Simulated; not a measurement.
## A series of single points on LaTiO3

System: LaTiO3 (Pm-3m, 5 atoms in the cell).
Method: Kohn-Sham DFT of a periodic cell, PBE, built-in PAW, no spin polarisation.

The 6 runs differ only in the geometry, by an even scaling of the cell at fixed fractional positions. The structure was built on a prototype by a generator; it need not be a known phase.

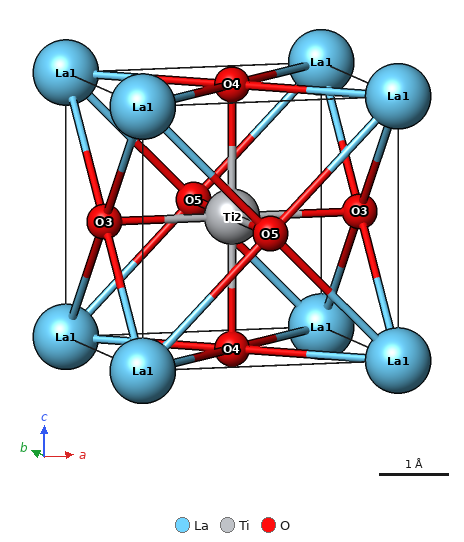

Figure 1. The structure of run 4 (ball-and-stick view of the cell of the calculation, seen slightly off an axis; atoms are numbered from 1 in the order of the input).

## Input of run 4
```yaml
crystal:
  lattice:
    - [3.9200046, 0.0, 0.0]
    - [0.0, 3.9200046, 0.0]
    - [0.0, 0.0, 3.9200046]
  atoms:
    - { symbol: La, position: [0.0, 0.0, 0.0] }
    - { symbol: Ti, position: [0.5, 0.5, 0.5] }
    - { symbol: O, position: [0.0, 0.5, 0.5] }
    - { symbol: O, position: [0.5, 0.5, 0.0] }
    - { symbol: O, position: [0.5, 0.0, 0.5] }
hamiltonian:
  xc: pbe
  pseudopotentials: { kind: paw }
kpoints:
  mp_grid: { grid: [7, 7, 7] }
scf:
  occupations: { method: fermi_dirac, width: 0.05 }
output:
  forces: true
  stress: true
  eigenvalues: true
```

Command:
```bash
dft run input.yaml --threads 2 --pin off --max-ram 5120MiB --backend cpu --events-out ev --progress --plain --runs-dir out
```

Run 2 differs from it as follows:
```diff
-    - [3.9200046, 0.0, 0.0]
-    - [0.0, 3.9200046, 0.0]
-    - [0.0, 0.0, 3.9200046]
+    - [3.8670250704, 0.0, 0.0]
+    - [0.0, 3.8670250704, 0.0]
+    - [0.0, 0.0, 3.8670250704]
```

## Results, with one run withheld

| run | volume per atom (Å³) | free energy per atom, from the lowest run given (meV) | pressure (GPa) |
| --- | --- | --- | --- |
| 1 | 11.324 | 57.70 | 19.35 |
| 2 | 11.565 | ? | ? |
| 3 | 11.806 | 15.14 | 9.26 |
| 4 | 12.047 | 4.50 | 4.96 |
| 5 | 12.288 | 0.00 | 1.09 |
| 6 | 12.770 | 7.04 | −5.52 |

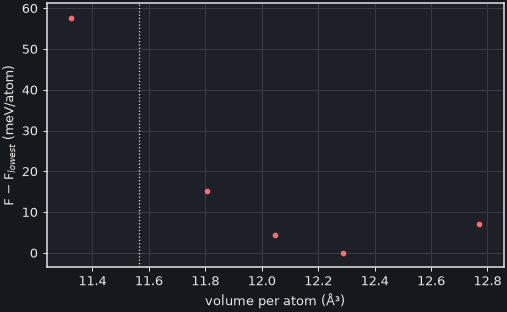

Figure 2. Free energy per atom of the runs given; the dotted line marks run 2.

What should run 2 give?

A cubic polynomial in V^(−2/3) (the Birch–Murnaghan form), fitted to the 5 runs given, misses them by under 0.01 meV per atom. With x = V^(−2/3) − 0.19046 Å⁻², it reads F = 5.0139 + 3096.4 x + 4.5755e+05 x² + 4.8951e+05 x³ (meV per atom). At run 2 it gives 32.62 meV per atom, and the run itself gives 32.58. The slope of the fit gives a pressure −dF/dV of 14.06 GPa there, and the run prints 14.04 GPa. The fit has its minimum at 12.361 Å³ per atom, where V d²F/dV² gives 182 GPa: the bulk modulus at this level, since symmetry fixes the shape and the positions.

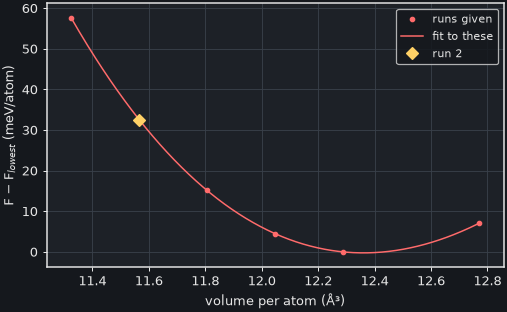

Figure 3. The fit and the withheld run.

## Output, shortened to warnings, some set-up lines, iterations and results (run 2)
```
Basis set: ecut = 420 eV, 1141 PW (Γ), exchange–correlation on 54×54×54 points (8 copies of the dense FFT grid, shifted against one another)
Symmetry: 48 space group operations
k-points: 20 of 343
Initial density: superposition of atomic densities (neutral atoms: chi_scale 0, normalization atom), corrected by the library's trained network
[...]
SCF iter   1: F=—  HF=-10460.369976 eV  |F-HF|=—  |Δ(HF+E_count)|=         —  Δρ=5.43e-3  dr2=2.46e-2  ethr=1.77e-3  ⟨swp⟩=4.1  Hψ=2116  notcnv=0
SCF iter   2: F=—  HF=-10460.366174 eV  |F-HF|=—  |Δ(HF+E_count)|=   3.80e-3  Δρ=1.73e-3  dr2=9.10e-4  ethr=6.00e-5  ⟨swp⟩=2.5  Hψ=1029  notcnv=0
SCF iter   3: F=—  HF=-10460.366048 eV  |F-HF|=—  |Δ(HF+E_count)|=   1.26e-4  Δρ=7.50e-4  dr2=2.29e-4  ethr=2.22e-6  ⟨swp⟩=2.0  Hψ=949  notcnv=0
SCF iter   4: F=—  HF=-10460.366054 eV  |F-HF|=—  |Δ(HF+E_count)|=   6.35e-6  Δρ=2.28e-4  dr2=2.90e-5  ethr=5.59e-7  ⟨swp⟩=2.8  Hψ=933  notcnv=0
SCF iter   5: F=—  HF=-10460.365284 eV  |F-HF|=—  |Δ(HF+E_count)|=   7.70e-4  Δρ=7.63e-5  dr2=2.66e-6  ethr=7.07e-8  ⟨swp⟩=2.0  Hψ=950  notcnv=0
SCF iter   6: F=—  HF=-10460.365284 eV  |F-HF|=—  |Δ(HF+E_count)|=   1.68e-7  Δρ=2.26e-5  dr2=5.51e-7  ethr=6.50e-9  ⟨swp⟩=2.5  Hψ=892  notcnv=0
SCF iter   7: F=-10460.365284 eV  HF=-10460.365284 eV  |F-HF|=8.62e-10  |Δ(HF+E_count)|=   1.73e-8  Δρ=6.13e-6  dr2=1.55e-8  ethr=2.44e-10  ⟨swp⟩=3.8  Hψ=2201  notcnv=0
SCF 1 converged in 7 iterations: F = -10460.365284 eV  dr2 = 1.55e-8
SCF converged after 7 iterations
Free energy (F): -10460.365284 eV
Harris-Foulkes:  -10460.365284 eV  (|F-HF|=8.62e-10)
Internal energy: -10460.353664 eV  (E = F + TS)
E sigma→0 (E₀):  -10460.359474 eV
Entropy (-TS):   -0.011620 eV (-2.324 meV/atom)
Fermi energy:    16.181549 eV
--- Per-component energies (eV) ---
  E_band       = -62.958716
  E_kinetic    = 1000.798273
  E_local      = -1991.480340  (includes V_loc(G=0)·N_el)
  E_nonlocal   = 248.218802
  E_hartree    = 790.769896
  E_xc         = -462.827197
  E_vxc        = -558.469537  (∫ρ·V_xc dr)
  E_paw        = -6940.331736  (= ΣΔE_a)
  E_vpaw       = -343.574502  (= ΣTr[D̂ρ^β])
  E_aug_tail   = 0.007611  (compensation charges beyond the density's cutoff)
  E_ewald      = -3105.508973
  E_smearing   = -0.011620  (= −TS)
  E_closure    = -0.000000  (closes the sum)
  Σ components = -10460.365284   (vs F -10460.365284, Δ=0.00e0)
--- Forces (eV/Å), atoms counted from 1 ---
  atom   1  La    -0.00000000     0.00000000     0.00000000
  atom   2  Ti     0.00000000     0.00000000     0.00000000
  atom   3  O      0.00000000     0.00000000    -0.00000000
  atom   4  O      0.00000000    -0.00000000    -0.00000000
  atom   5  O      0.00000000    -0.00000000    -0.00000000
  max |Σ_I F_I| component: 1.44e-28 eV/Å
--- Stress (GPa, compression-positive) ---
       14.037581       0.000000       0.000000
       -0.000000      14.037581       0.000000
        0.000000       0.000000      14.037581
  P = ⅓ Tr σ = 14.0376 GPa (140.376 kbar)
```

Notes: The cell holds an odd number of electrons but the run has no spin polarisation, so it comes out as a metal.

Run times: 6 timed runs behind this (PBE single point; inputs of 5 atoms) took 0.73 to 0.9 s of wall time each (median 0.82 s), on 2 threads of Intel Xeon 6975P-C (Granite Rapids). The hosts were shared with other jobs. The program was a development build.
